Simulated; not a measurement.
System: NbN.

Input file:

```
crystal:
  lattice:
    - [2.9670011375, 0.0, 0.0]
    - [-1.4835005688, 2.5694983581, 0.0]
    - [0.0, 0.0, 5.42724]
  atoms:
    - { symbol: Nb, position: [0.3333333333, 0.6666666667, 0.25], spin: 2.0 }
    - { symbol: Nb, position: [0.6666666667, 0.3333333333, 0.75], spin: 2.0 }
    - { symbol: "N", position: [0.0, 0.0, 0.0] }
    - { symbol: "N", position: [0.0, 0.0, 0.5] }
magnetization:
  spin_polarized: true
kpoints:
  mp_grid: { grid: [18, 18, 9] }
scf:
  occupations: { method: fermi_dirac, width: 0.05 }
hamiltonian:
  xc: pbe
  pseudopotentials: { kind: paw, frozen_core: stored }
output:
  forces: true
  stress: true
  populations: true
  efg: { quadrupole_moments_barn: { Nb: -0.32, "N": 0.02044 } }
  write_density: true
  write_potential: true
  elf: true
  volumetric_format: npy
relax:
  f_tol: 0.02
  max_steps: 60
```

Run with:

```sh
dft run input.yaml --threads 1 --pin off --max-ram 3072MiB --backend cpu --events-out ev --progress --plain --runs-dir out
```

Below, planes, directions and counts refer to the conventional cell (a = 2.97 Å, b = 2.97 Å, c = 5.43 Å, α = 90.00°, β = 90.00°, γ = 120.00°).

The fields are those of the relaxed geometry.

Space group P6₃/mmc; computed pressure about 13 GPa in this cell; the program warned that a starting moment wasn't kept; spin-polarised, but the moments vanished.

Computed with an electronic-structure code, DFT, PBE, plane-wave PAW, default files, scalar-relativistic, frozen cores.

**Predict the valence pseudo-density and electron localisation function between the atoms.**

Nb–N (2.19 Å): the density is about 0.59 e/Å³ at the midpoint; the ELF peaks at about 0.80 in the valence shell of N, 0.7 Å from its nucleus, and drops to about 0.20 between the two atoms; no localised pair shows between them.

**Does the calculation make it a metal, or give it a gap?**

It has no gap at the Fermi level in this calculation; for some compounds with open d or f shells that is a failure of the functional, or of the magnetic order tried, and not a property.

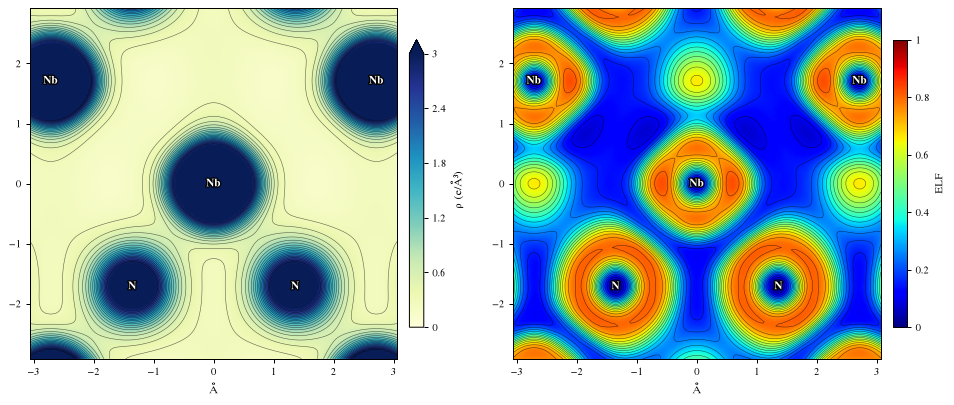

Computed valence pseudo-density and electron localisation function on the (110) plane of the conventional cell, in this order. 

The density is the valence pseudo-density of a PAW calculation; it isn't the true density close to the nuclei.

Time and hardware: the run behind this (4 atoms in its input) took 74 s (wall time) on one thread of Intel Xeon at 2.5 GHz (Skylake/Cascade Lake), with a peak memory of 0.63 GiB. The host was shared, and the program was a development build.
